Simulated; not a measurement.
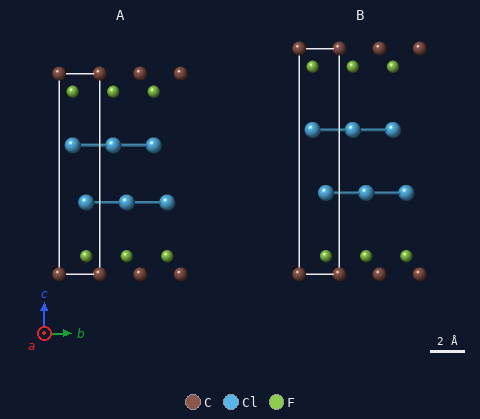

Two geometries of solid CCl$_{2}$F$_{2}$ (built on the MgH2O2-164 type type), drawn at one scale. One is the start of a relaxation, the other its converged end. The picture is a ball-and-stick view of the cell of the calculation, repeated 1 × 3 × 1 with one cell outlined, seen along the a axis.

Computed with an electronic-structure code, DFT, r2SCAN+rVV10, plane waves, PAW. Set-up: plane-wave cutoff 500 eV; k-point mesh 12 × 12 × 2; occupations fermi dirac; smearing width 0.03 eV; no spin polarisation; cell and atoms relaxed; force threshold 0.01 eV/Å; at most 120 steps.

### Which geometry has the lower energy?

Structure A is the relaxed one. The energy falls by 11.8 meV per atom in 6 accepted moves (7 points after the start). Largest force component: 0.12 eV/Å at the start, 0.0012 eV/Å at the end. Pressure: 0.77 GPa at the start and 0.01 GPa at the end. The SCF was repeated once at an unchanged geometry on a basis and grid sized afresh for the cell, which shifted the energy by 0.8 meV per atom at most. The largest moves relative to the cell, 0.12 Å, are those of F atoms. Largest moves by element: F 0.12 Å, Cl 0.03 Å. C stays in place. Cell: a = b 2.771 → 2.794 Å (+0.8 %), c 13.483 → 11.988 Å (−11.1 %). Volume −9.6 %. Near-neighbour distances that change, for instance: Cl–Cl 2.771 → 2.794 Å. The space group stays P-3m1 (No. 164).

The r2SCAN+rVV10 relaxation behind this (5 atoms in its input) took 56 s of wall time on 2 threads of Arm Neoverse V2, with a peak memory of 0.75 GiB. Launch command: `dft run input.yaml --threads 2 --pin off --max-ram 2211MiB --backend cpu --events-out ev --progress --plain --runs-dir out`. The host was shared, so the time is rough. The program was a development build.
